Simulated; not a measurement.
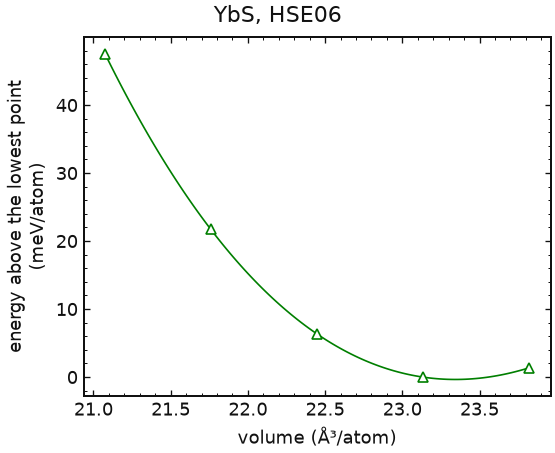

The figure shows the energy above the lowest point against volume for YbS, space group Fm-3m (No. 225) (one of a set of cubic test structures, which need not be the stable phase).

Method: equation of state of a cubic crystal from periodic Kohn-Sham density functional theory without spin, third-order Birch-Murnaghan fit to the free energies; pressure corrected for the finite basis (development build). Level: HSE06.

```tsv
setting	value
structure type	rock salt
atoms in cell	2
space group number	225
lattice centring	face-centred primitive
k mesh	4×4×4
occupation method	Fermi–Dirac
occupation width	0.05 eV
wave cutoff	420 eV
datasets	soft-1 PAW
density tolerance	1e-10 eV
bands	19
density cutoff ratio	4
search for lower states	default
exchange singularity	regularized
```

From this curve and the settings, what does the calculation give for the pressure at the same points?

The pressure falls from 7.371 GPa at volume 21.07 Å³/atom to −1.142 GPa at 23.82 Å³/atom, and changes sign near 23.35 Å³/atom.

```json
{"volume (Å³/atom)": "21.07", "pressure (GPa)": "7.371"}
{"volume (Å³/atom)": "21.76", "pressure (GPa)": "4.740"}
{"volume (Å³/atom)": "22.45", "pressure (GPa)": "2.478"}
{"volume (Å³/atom)": "23.14", "pressure (GPa)": "0.530"}
{"volume (Å³/atom)": "23.82", "pressure (GPa)": "-1.142"}
```

Caveats: modest k-mesh, values are not fully converged in k.
